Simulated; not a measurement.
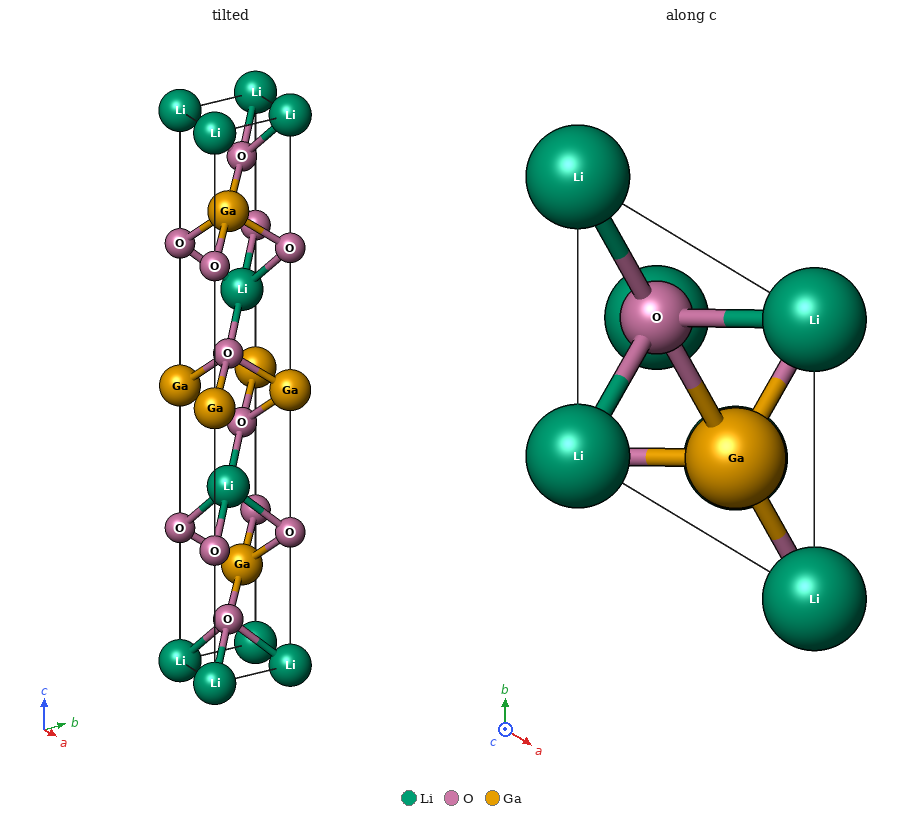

The figure gives a ball-and-stick picture of the atoms, viewed slightly off an axis and along the c axis. Atoms at the boundary of the drawn cell (a repeat of the simulation cell) (the box) are drawn once for each face, edge or corner they touch.

LiGaO2, a = 2.908 Å, b = 2.940 Å, c = 14.407 Å, α = 90.00°, β = 90.00°, γ = 121.10°. Strictly the space group is P-1 (No. 2, within 0.01 Å). It is a distorted form of a rhombohedral (trigonal R) structure, space group R-3m (No. 166) within 0.25 Å: α-NaFeO₂ type. It goes back to a structure type filled with these elements by a generator (whether the compound takes this form wasn't checked). The cell was then strained or its atoms displaced on purpose. It was the input of a calculation with the program.

This one geometry was computed with an electronic-structure code (DFT, plane waves, PAW) at three levels of theory: HSE06, r2SCAN and PBE. It was relaxed with r2SCAN and then strained.

Which level gives the highest pressure at this volume, and what does that say about its equilibrium volume?

Highest: PBE (7.6 GPa), which points to the largest equilibrium volume. Lowest, with the smallest volume: HSE06 (-0.4 GPa) and r2SCAN (0.1 GPa). Levels within 0.5 GPa of each other can't be told apart.

How does the band gap change with the level of theory?

PBE: a gap of 4.13 eV, indirect; r2SCAN: a gap of 4.84 eV, indirect; HSE06: a gap of 5.88 eV, indirect.

Collect the results in a table.

| level | cutoff (eV) | k-mesh of the run's cell | gap (eV) | pressure (GPa) |
| --- | --- | --- | --- | --- |
| HSE06 | 420 | 8×8×8 | 5.88 | -0.4 |
| r2SCAN | 500 | 10×10×10 | 4.84 | 0.1 |
| PBE | 420 | 10×10×10 | 4.13 | 7.6 |

Gaps are taken on the k-mesh, the band path or extra points of each run.

Wall time of the runs with 4 atoms in the input: PBE single point, 5.5 s; r2SCAN single point, 12 s; HSE06 single point, 3.5 min. They ran on 4 threads (processor not recorded). Each time covers all that its run computed. The program was a development build.
